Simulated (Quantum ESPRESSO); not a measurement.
TaO₂: projected density-of-states run (part 2 of 3)

The same run, continued: TaO₂ (R-3m, 6 atoms in the cell); Kohn-Sham DFT of a periodic cell, LDA, DFT+U, GBRV 1.5 LDA, spin-polarised (Quantum ESPRESSO 7.5); cutoff 612.26 eV, 2×3×3 k-mesh, Gaussian smearing of 0.05 eV, collinear spins. The structure was built on a prototype by a generator; it need not be a known phase.

Geometry of the input (Å; fractional positions):
```
-0.0000  -1.7644  -9.2397
-3.0561  -0.0000  -0.0000
-0.0000  1.7644  -4.6198
Ta 0.0000  0.0000  0.0000
O  0.7480  0.0000  0.7480
O  0.2520  0.0000  0.2520
Ta 0.5000  0.5000  -0.0000
O  0.2480  0.5000  0.7480
O  0.7520  0.5000  0.2520
```

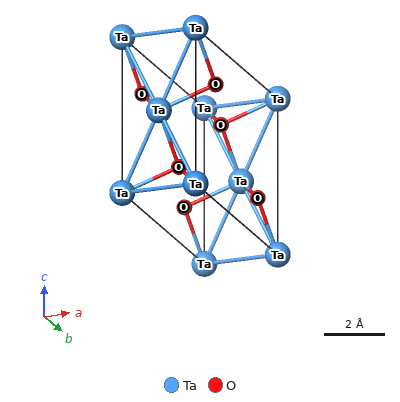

The input geometry (ball-and-stick view of the reduced cell, seen at an oblique angle).

### The program's output, continued
```
     total magnetization       =     0.00 Bohr mag/cell
     absolute magnetization    =     1.34 Bohr mag/cell

     iteration #  7     ecut=    45.00 Ry     beta= 0.30
     Davidson diagonalization with overlap
     ethr =  5.37E-05,  avg # of iterations =  2.4

     RESET ns to initial values (iter <= mixing_fixed_ns)

     negative rho (up, down):  9.911E-02 9.910E-02

     total energy              =    -412.98200275 Ry
     estimated scf accuracy    <       0.00220000 Ry

     total magnetization       =    -0.00 Bohr mag/cell
     absolute magnetization    =     1.37 Bohr mag/cell

     iteration #  8     ecut=    45.00 Ry     beta= 0.30
     Davidson diagonalization with overlap
     ethr =  4.40E-06,  avg # of iterations =  3.9

     RESET ns to initial values (iter <= mixing_fixed_ns)

     negative rho (up, down):  9.917E-02 9.917E-02

     total energy              =    -412.98244712 Ry
     estimated scf accuracy    <       0.00006213 Ry

     total magnetization       =     0.00 Bohr mag/cell
     absolute magnetization    =     1.37 Bohr mag/cell

     iteration #  9     ecut=    45.00 Ry     beta= 0.30
     Davidson diagonalization with overlap
     ethr =  1.24E-07,  avg # of iterations =  2.3

     RESET ns to initial values (iter <= mixing_fixed_ns)

     negative rho (up, down):  9.915E-02 9.915E-02

     total energy              =    -412.98245418 Ry
     estimated scf accuracy    <       0.00001378 Ry

     total magnetization       =    -0.00 Bohr mag/cell
     absolute magnetization    =     1.37 Bohr mag/cell

     iteration # 10     ecut=    45.00 Ry     beta= 0.30
     Davidson diagonalization with overlap
     ethr =  2.76E-08,  avg # of iterations =  2.0

     RESET ns to initial values (iter <= mixing_fixed_ns)

     negative rho (up, down):  9.914E-02 9.914E-02

     total energy              =    -412.98245454 Ry
     estimated scf accuracy    <       0.00000246 Ry

     total magnetization       =     0.00 Bohr mag/cell
     absolute magnetization    =     1.37 Bohr mag/cell

     iteration # 11     ecut=    45.00 Ry     beta= 0.30
     Davidson diagonalization with overlap
     ethr =  4.93E-09,  avg # of iterations =  2.0

     RESET ns to initial values (iter <= mixing_fixed_ns)

     negative rho (up, down):  9.914E-02 9.914E-02

     total energy              =    -412.98245532 Ry
     estimated scf accuracy    <       0.00000190 Ry

     total magnetization       =    -0.00 Bohr mag/cell
     absolute magnetization    =     1.37 Bohr mag/cell

     iteration # 12     ecut=    45.00 Ry     beta= 0.30
     Davidson diagonalization with overlap
     ethr =  3.80E-09,  avg # of iterations =  2.0

     RESET ns to initial values (iter <= mixing_fixed_ns)

     negative rho (up, down):  9.914E-02 9.914E-02

     total energy              =    -412.98245527 Ry
     estimated scf accuracy    <       0.00000035 Ry

     total magnetization       =     0.00 Bohr mag/cell
     absolute magnetization    =     1.37 Bohr mag/cell

     iteration # 13     ecut=    45.00 Ry     beta= 0.30
     Davidson diagonalization with overlap
     ethr =  6.93E-10,  avg # of iterations =  2.0

     negative rho (up, down):  9.914E-02 9.914E-02

     total energy              =    -412.98245540 Ry
     estimated scf accuracy    <       0.10517775 Ry

     total magnetization       =    -0.00 Bohr mag/cell
     absolute magnetization    =     1.37 Bohr mag/cell

     iteration # 14     ecut=    45.00 Ry     beta= 0.30
     Davidson diagonalization with overlap
     ethr =  6.93E-10,  avg # of iterations =  1.0

     negative rho (up, down):  9.914E-02 9.914E-02

     total energy              =    -412.98245539 Ry
     estimated scf accuracy    <       0.10517778 Ry

     total magnetization       =    -0.00 Bohr mag/cell
     absolute magnetization    =     1.37 Bohr mag/cell

     iteration # 15     ecut=    45.00 Ry     beta= 0.30
     Davidson diagonalization with overlap
     ethr =  6.93E-10,  avg # of iterations =  1.0

     negative rho (up, down):  9.914E-02 9.914E-02

     total energy              =    -412.98245539 Ry
     estimated scf accuracy    <       0.10517189 Ry

     total magnetization       =    -0.00 Bohr mag/cell
     absolute magnetization    =     1.37 Bohr mag/cell

     iteration # 16     ecut=    45.00 Ry     beta= 0.30
     Davidson diagonalization with overlap
     ethr =  6.93E-10,  avg # of iterations =  1.0

     negative rho (up, down):  9.914E-02 9.914E-02

     total energy              =    -412.98245537 Ry
     estimated scf accuracy    <       0.10516284 Ry

     total magnetization       =    -0.00 Bohr mag/cell
     absolute magnetization    =     1.37 Bohr mag/cell

     iteration # 17     ecut=    45.00 Ry     beta= 0.30
     Davidson diagonalization with overlap
     ethr =  6.93E-10,  avg # of iterations =  1.0

     negative rho (up, down):  9.914E-02 9.914E-02

     total energy              =    -412.98245522 Ry
     estimated scf accuracy    <       0.10515676 Ry

     total magnetization       =    -0.00 Bohr mag/cell
     absolute magnetization    =     1.37 Bohr mag/cell

     iteration # 18     ecut=    45.00 Ry     beta= 0.30
     Davidson diagonalization with overlap
     ethr =  6.93E-10,  avg # of iterations =  1.0

     negative rho (up, down):  9.913E-02 9.913E-02

     total energy              =    -412.98245540 Ry
     estimated scf accuracy    <       0.10516321 Ry

     total magnetization       =     0.00 Bohr mag/cell
     absolute magnetization    =     1.37 Bohr mag/cell

     iteration # 19     ecut=    45.00 Ry     beta= 0.30
     Davidson diagonalization with overlap
     ethr =  6.93E-10,  avg # of iterations =  1.0

     negative rho (up, down):  9.912E-02 9.912E-02

     total energy              =    -412.98245570 Ry
     estimated scf accuracy    <       0.10515424 Ry

     total magnetization       =    -0.00 Bohr mag/cell
     absolute magnetization    =     1.37 Bohr mag/cell

     iteration # 20     ecut=    45.00 Ry     beta= 0.30
     Davidson diagonalization with overlap
     ethr =  6.93E-10,  avg # of iterations =  1.1

     negative rho (up, down):  9.912E-02 9.912E-02

     total energy              =    -412.98245596 Ry
     estimated scf accuracy    <       0.10514345 Ry

     total magnetization       =    -0.00 Bohr mag/cell
     absolute magnetization    =     1.37 Bohr mag/cell

     iteration # 21     ecut=    45.00 Ry     beta= 0.30
     Davidson diagonalization with overlap
     ethr =  6.93E-10,  avg # of iterations =  1.0

     negative rho (up, down):  9.911E-02 9.911E-02

     total energy              =    -412.98245641 Ry
     estimated scf accuracy    <       0.10513808 Ry

     total magnetization       =    -0.00 Bohr mag/cell
     absolute magnetization    =     1.37 Bohr mag/cell

     iteration # 22     ecut=    45.00 Ry     beta= 0.30
     Davidson diagonalization with overlap
     ethr =  6.93E-10,  avg # of iterations =  1.0

     negative rho (up, down):  9.909E-02 9.909E-02

     total energy              =    -412.98245829 Ry
     estimated scf accuracy    <       0.10513026 Ry

     total magnetization       =    -0.00 Bohr mag/cell
     absolute magnetization    =     1.37 Bohr mag/cell

     iteration # 23     ecut=    45.00 Ry     beta= 0.30
     Davidson diagonalization with overlap
     ethr =  6.93E-10,  avg # of iterations =  2.0

     negative rho (up, down):  9.909E-02 9.909E-02

     total energy              =    -412.98245867 Ry
     estimated scf accuracy    <       0.10510061 Ry

     total magnetization       =    -0.00 Bohr mag/cell
     absolute magnetization    =     1.37 Bohr mag/cell

     iteration # 24     ecut=    45.00 Ry     beta= 0.30
     Davidson diagonalization with overlap
     ethr =  6.93E-10,  avg # of iterations =  1.0

     negative rho (up, down):  9.910E-02 9.910E-02

     total energy              =    -412.98245723 Ry
     estimated scf accuracy    <       0.10509880 Ry

     total magnetization       =    -0.00 Bohr mag/cell
     absolute magnetization    =     1.37 Bohr mag/cell

     iteration # 25     ecut=    45.00 Ry     beta= 0.30
     Davidson diagonalization with overlap
     ethr =  6.93E-10,  avg # of iterations =  2.0

     negative rho (up, down):  9.022E-01 8.750E-01

     WARNING: integrated charge=    49.99998668, expected=    50.00000000

     total energy              =    -420.06474980 Ry
     estimated scf accuracy    <       0.10511549 Ry

     total magnetization       =    -0.00 Bohr mag/cell
     absolute magnetization    =     1.37 Bohr mag/cell

     iteration # 26     ecut=    45.00 Ry     beta= 0.30
     Davidson diagonalization with overlap
     c_bands:  1 eigenvalues not converged
     ethr =  6.93E-10,  avg # of iterations = 15.8

     negative rho (up, down):  1.002E-01 1.001E-01

     total energy              =    -406.29424327 Ry
     estimated scf accuracy    <      47.64631825 Ry

     total magnetization       =     0.07 Bohr mag/cell
     absolute magnetization    =     0.70 Bohr mag/cell

     iteration # 27     ecut=    45.00 Ry     beta= 0.30
     Davidson diagonalization with overlap
     c_bands:  1 eigenvalues not converged
     c_bands:  1 eigenvalues not converged
     c_bands:  2 eigenvalues not converged
     c_bands:  2 eigenvalues not converged
     c_bands:  2 eigenvalues not converged
     c_bands:  1 eigenvalues not converged
     c_bands:  1 eigenvalues not converged
     c_bands:  2 eigenvalues not converged
     c_bands:  2 eigenvalues not converged
     c_bands:  2 eigenvalues not converged
     ethr =  6.93E-10,  avg # of iterations = 18.7

     negative rho (up, down):  1.038E-01 1.033E-01

     total energy              =    -413.13012786 Ry
     estimated scf accuracy    <       0.09834370 Ry

     total magnetization       =     0.00 Bohr mag/cell
     absolute magnetization    =     1.43 Bohr mag/cell

     iteration # 28     ecut=    45.00 Ry     beta= 0.30
     Davidson diagonalization with overlap
     ethr =  6.93E-10,  avg # of iterations =  8.4

     negative rho (up, down):  1.042E-01 1.036E-01

     total energy              =    -413.17574155 Ry
     estimated scf accuracy    <       0.19596223 Ry

     total magnetization       =     0.02 Bohr mag/cell
     absolute magnetization    =     0.89 Bohr mag/cell

     iteration # 29     ecut=    45.00 Ry     beta= 0.30
     Davidson diagonalization with overlap
     ethr =  6.93E-10,  avg # of iterations =  7.0

     negative rho (up, down):  1.038E-01 1.032E-01

     total energy              =    -413.19109892 Ry
     estimated scf accuracy    <       0.25504301 Ry

     total magnetization       =    -0.01 Bohr mag/cell
     absolute magnetization    =     0.81 Bohr mag/cell

     iteration # 30     ecut=    45.00 Ry     beta= 0.30
     Davidson diagonalization with overlap
     ethr =  6.93E-10,  avg # of iterations =  5.9

     negative rho (up, down):  1.018E-01 1.016E-01

     total energy              =    -413.20476862 Ry
     estimated scf accuracy    <       0.27788114 Ry

     total magnetization       =     0.03 Bohr mag/cell
     absolute magnetization    =     0.74 Bohr mag/cell

     iteration # 31     ecut=    45.00 Ry     beta= 0.30
     Davidson diagonalization with overlap
     ethr =  6.93E-10,  avg # of iterations =  7.5

     negative rho (up, down):  1.010E-01 1.008E-01

     total energy              =    -413.20811308 Ry
     estimated scf accuracy    <       0.31449292 Ry

     total magnetization       =     0.00 Bohr mag/cell
     absolute magnetization    =     0.63 Bohr mag/cell

     iteration # 32     ecut=    45.00 Ry     beta= 0.30
     Davidson diagonalization with overlap
     ethr =  6.93E-10,  avg # of iterations =  6.8

     negative rho (up, down):  1.003E-01 1.002E-01

     total energy              =    -413.18205168 Ry
     estimated scf accuracy    <       0.30096521 Ry

     total magnetization       =    -0.01 Bohr mag/cell
     absolute magnetization    =     0.55 Bohr mag/cell

     iteration # 33     ecut=    45.00 Ry     beta= 0.30
     Davidson diagonalization with overlap
     ethr =  6.93E-10,  avg # of iterations =  6.0

     negative rho (up, down):  1.007E-01 1.006E-01

     total energy              =    -413.15512606 Ry
     estimated scf accuracy    <       0.20140030 Ry

     total magnetization       =    -0.03 Bohr mag/cell
     absolute magnetization    =     0.52 Bohr mag/cell

     iteration # 34     ecut=    45.00 Ry     beta= 0.30
     Davidson diagonalization with overlap
     ethr =  6.93E-10,  avg # of iterations =  8.6

     negative rho (up, down):  9.911E-02 9.898E-02

     total energy              =    -413.18180946 Ry
     estimated scf accuracy    <       0.10361367 Ry

     total magnetization       =    -0.05 Bohr mag/cell
     absolute magnetization    =     0.49 Bohr mag/cell

     iteration # 35     ecut=    45.00 Ry     beta= 0.30
     Davidson diagonalization with overlap
     ethr =  6.93E-10,  avg # of iterations =  7.8

     negative rho (up, down):  9.960E-02 9.947E-02

     total energy              =    -413.18168790 Ry
     estimated scf accuracy    <       0.22646942 Ry

     total magnetization       =    -0.04 Bohr mag/cell
     absolute magnetization    =     0.42 Bohr mag/cell

     iteration # 36     ecut=    45.00 Ry     beta= 0.30
     Davidson diagonalization with overlap
     ethr =  6.93E-10,  avg # of iterations =  6.0

     negative rho (up, down):  1.005E-01 1.005E-01

     total energy              =    -413.07491185 Ry
     estimated scf accuracy    <       0.19882934 Ry

     total magnetization       =    -0.04 Bohr mag/cell
     absolute magnetization    =     0.48 Bohr mag/cell

     iteration # 37     ecut=    45.00 Ry     beta= 0.30
     Davidson diagonalization with overlap
     ethr =  6.93E-10,  avg # of iterations = 10.3

     negative rho (up, down):  9.837E-02 9.836E-02

     total energy              =    -413.11410985 Ry
     estimated scf accuracy    <       0.06456858 Ry

     total magnetization       =    -0.15 Bohr mag/cell
     absolute magnetization    =     0.47 Bohr mag/cell

     iteration # 38     ecut=    45.00 Ry     beta= 0.30
     Davidson diagonalization with overlap
     ethr =  6.93E-10,  avg # of iterations =  7.9

     negative rho (up, down):  9.877E-02 9.875E-02

     total energy              =    -413.12604214 Ry
     estimated scf accuracy    <       0.00133497 Ry

     total magnetization       =    -0.11 Bohr mag/cell
     absolute magnetization    =     0.37 Bohr mag/cell

     iteration # 39     ecut=    45.00 Ry     beta= 0.30
     Davidson diagonalization with overlap
     ethr =  6.93E-10,  avg # of iterations =  5.0

     negative rho (up, down):  9.900E-02 9.897E-02

     total energy              =    -413.12620961 Ry
     estimated scf accuracy    <       0.00021354 Ry

     total magnetization       =    -0.11 Bohr mag/cell
     absolute magnetization    =     0.39 Bohr mag/cell

     iteration # 40     ecut=    45.00 Ry     beta= 0.30
     Davidson diagonalization with overlap
     ethr =  6.93E-10,  avg # of iterations =  4.8

     negative rho (up, down):  9.905E-02 9.903E-02

     total energy              =    -413.12622674 Ry
     estimated scf accuracy    <       0.00007845 Ry

     total magnetization       =    -0.11 Bohr mag/cell
     absolute magnetization    =     0.38 Bohr mag/cell

     iteration # 41     ecut=    45.00 Ry     beta= 0.30
     Davidson diagonalization with overlap
     ethr =  6.93E-10,  avg # of iterations =  4.1

     negative rho (up, down):  9.901E-02 9.898E-02

     total energy              =    -413.12625272 Ry
     estimated scf accuracy    <       0.00001445 Ry

     total magnetization       =    -0.11 Bohr mag/cell
     absolute magnetization    =     0.38 Bohr mag/cell

     iteration # 42     ecut=    45.00 Ry     beta= 0.30
     Davidson diagonalization with overlap
     ethr =  6.93E-10,  avg # of iterations =  3.0

     negative rho (up, down):  9.904E-02 9.901E-02

     total energy              =    -413.12625766 Ry
     estimated scf accuracy    <       0.00000308 Ry

     total magnetization       =    -0.11 Bohr mag/cell
     absolute magnetization    =     0.37 Bohr mag/cell

     iteration # 43     ecut=    45.00 Ry     beta= 0.30
     Davidson diagonalization with overlap
     ethr =  6.93E-10,  avg # of iterations =  2.0

     negative rho (up, down):  9.905E-02 9.902E-02

     total energy              =    -413.12625937 Ry
     estimated scf accuracy    <       0.00000185 Ry

     total magnetization       =    -0.11 Bohr mag/cell
     absolute magnetization    =     0.36 Bohr mag/cell

     iteration # 44     ecut=    45.00 Ry     beta= 0.30
     Davidson diagonalization with overlap
     ethr =  6.93E-10,  avg # of iterations =  2.0

     negative rho (up, down):  9.909E-02 9.906E-02

     total energy              =    -413.12626051 Ry
     estimated scf accuracy    <       0.00000090 Ry

     total magnetization       =    -0.11 Bohr mag/cell
     absolute magnetization    =     0.36 Bohr mag/cell

     iteration # 45     ecut=    45.00 Ry     beta= 0.30
     Davidson diagonalization with overlap
     ethr =  6.93E-10,  avg # of iterations =  2.0

     negative rho (up, down):  9.909E-02 9.905E-02

     total energy              =    -413.12626151 Ry
     estimated scf accuracy    <       0.00000067 Ry

     total magnetization       =    -0.11 Bohr mag/cell
     absolute magnetization    =     0.36 Bohr mag/cell

     iteration # 46     ecut=    45.00 Ry     beta= 0.30
     Davidson diagonalization with overlap
     ethr =  6.93E-10,  avg # of iterations =  1.4

     negative rho (up, down):  9.908E-02 9.905E-02

     total energy              =    -413.12626189 Ry
     estimated scf accuracy    <       0.00000074 Ry

     total magnetization       =    -0.11 Bohr mag/cell
     absolute magnetization    =     0.36 Bohr mag/cell

     iteration # 47     ecut=    45.00 Ry     beta= 0.30
     Davidson diagonalization with overlap
     ethr =  6.93E-10,  avg # of iterations =  1.0

     negative rho (up, down):  9.908E-02 9.905E-02

     total energy              =    -413.12626181 Ry
     estimated scf accuracy    <       0.00000072 Ry

     total magnetization       =    -0.11 Bohr mag/cell
     absolute magnetization    =     0.36 Bohr mag/cell

     iteration # 48     ecut=    45.00 Ry     beta= 0.30
     Davidson diagonalization with overlap
     ethr =  6.93E-10,  avg # of iterations =  1.0

     negative rho (up, down):  9.909E-02 9.906E-02

     total energy              =    -413.12626159 Ry
     estimated scf accuracy    <       0.00000070 Ry

     total magnetization       =    -0.11 Bohr mag/cell
     absolute magnetization    =     0.36 Bohr mag/cell

     iteration # 49     ecut=    45.00 Ry     beta= 0.30
     Davidson diagonalization with overlap
     ethr =  6.93E-10,  avg # of iterations =  1.0

     negative rho (up, down):  9.908E-02 9.905E-02

     total energy              =    -413.12626180 Ry
     estimated scf accuracy    <       0.00000074 Ry

     total magnetization       =    -0.11 Bohr mag/cell
     absolute magnetization    =     0.36 Bohr mag/cell

     iteration # 50     ecut=    45.00 Ry     beta= 0.30
     Davidson diagonalization with overlap
     ethr =  6.93E-10,  avg # of iterations =  1.0

     negative rho (up, down):  9.909E-02 9.906E-02
```

The Quantum ESPRESSO run behind this (6 atoms in its input) needed 10 min on one thread of Arm Neoverse V1. The host was shared with other jobs, which can slow a run.
